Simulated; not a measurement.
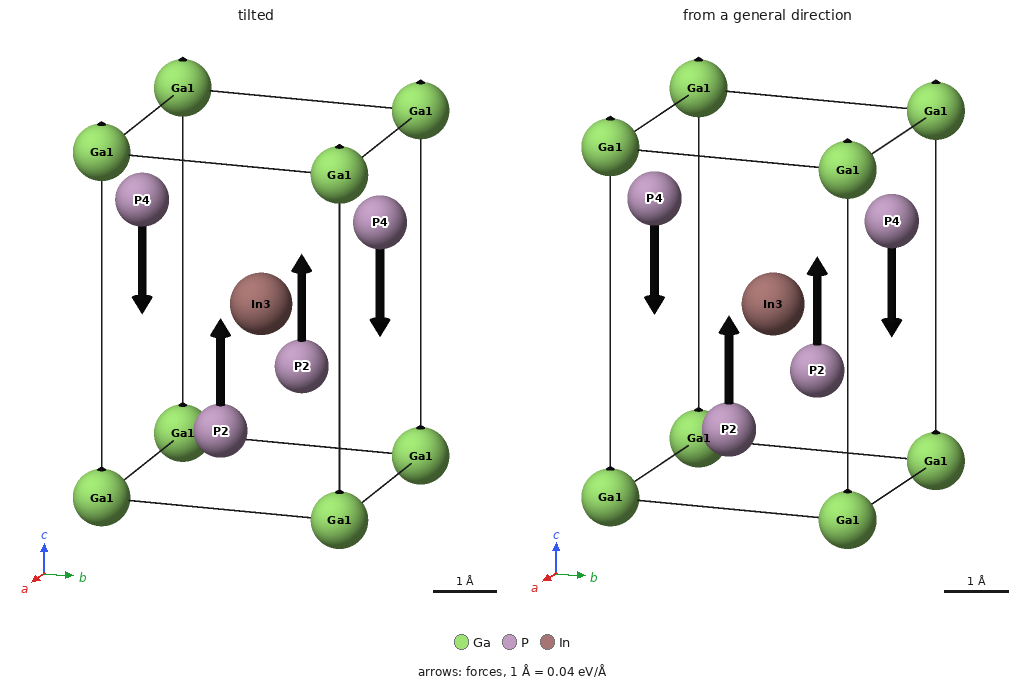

The image is a spheres-only drawing of a crystal, viewed slightly off an axis and from a general direction. The simulation cell is outlined; an atom on or near a face, edge or corner is repeated at each equivalent position. The arrows are the computed forces on the atoms.

System: InGaP2. Level of theory: DFT, HSE06, plane waves, PAW. Settings were wavefunction cutoff 420 eV, a 4×4×4 grid in reciprocal space, no spin polarisation.

**Is the structure at rest?**

No. The atoms still feel forces of up to about 0.06 eV/Å, above a usual threshold of 0.01 to 0.03 eV/Å.

The model was built from a structure type filled with these elements by a generator (whether the compound takes this form wasn't checked). The cell was then strained or its atoms displaced on purpose. A calculation with the program used it as input.

The HSE06 single point behind this (4 atoms in its input) took 1.7 min of wall time on 4 threads (processor not recorded). Command: `dft run input.yaml --threads 4 --pin off --max-ram 3686MiB --backend cpu --events-out ev --progress --plain --runs-dir out`. The program was a development build.
